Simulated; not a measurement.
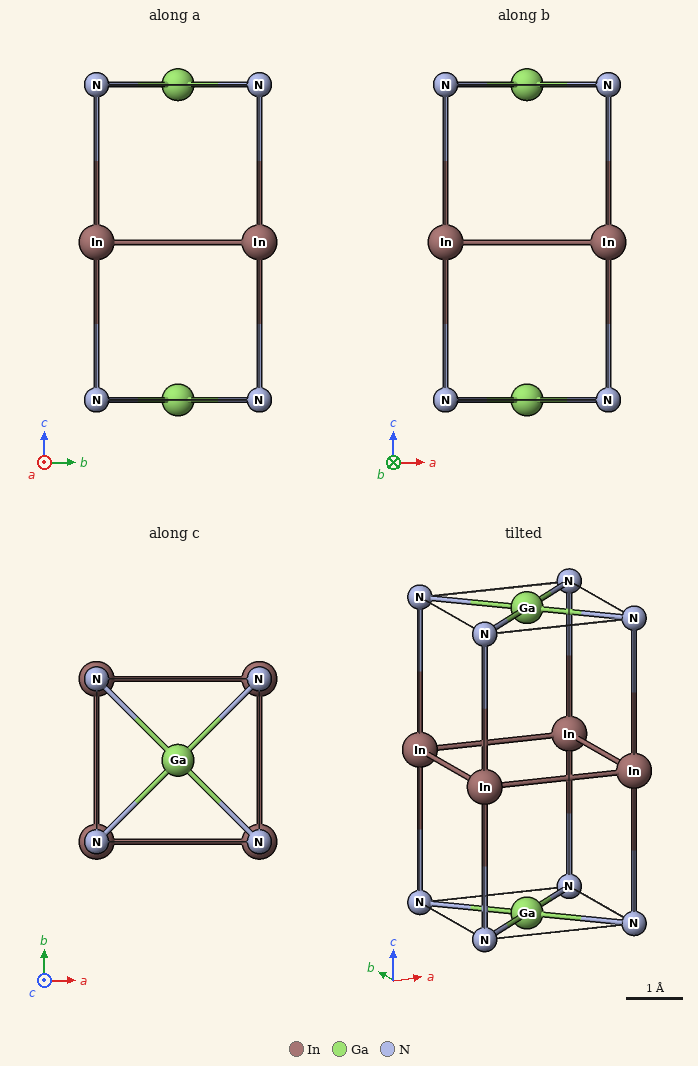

Drawn in the ball-and-stick manner and seen along the a axis, along the b axis, along the c axis and slightly off an axis. The conventional unit cell is drawn as a box.

Lattice parameters: a = 2.960 Å, b = 2.960 Å, c = 5.731 Å, α = 90.00°, β = 90.00°, γ = 90.00°.

> Put the structure into a table of Wyckoff sites.

Space group P4/mmm (No. 123).
| atom | site | x | y | z |
| --- | --- | --- | --- | --- |
| In | 1b | 0.0000 | 0.0000 | 0.5000 |
| Ga | 1c | 0.5000 | 0.5000 | 0.0000 |
| N | 1a | 0.0000 | 0.0000 | 0.0000 |

Its origin is a random cell made by a generator, so it need not be a real form of the compound. Earlier steps of the study, as a rule a relaxation of our own, may have changed the cell and positions, so they can lie some per cent off the listed ones. A calculation with the program used it as input.

The PBE single point behind this (3 atoms in its input) took 13 s of wall time on one thread of Intel Xeon at 2.5 GHz (Skylake/Cascade Lake), with a peak memory of 0.38 GiB. The host was shared, so the time is rough. The program was a development build.
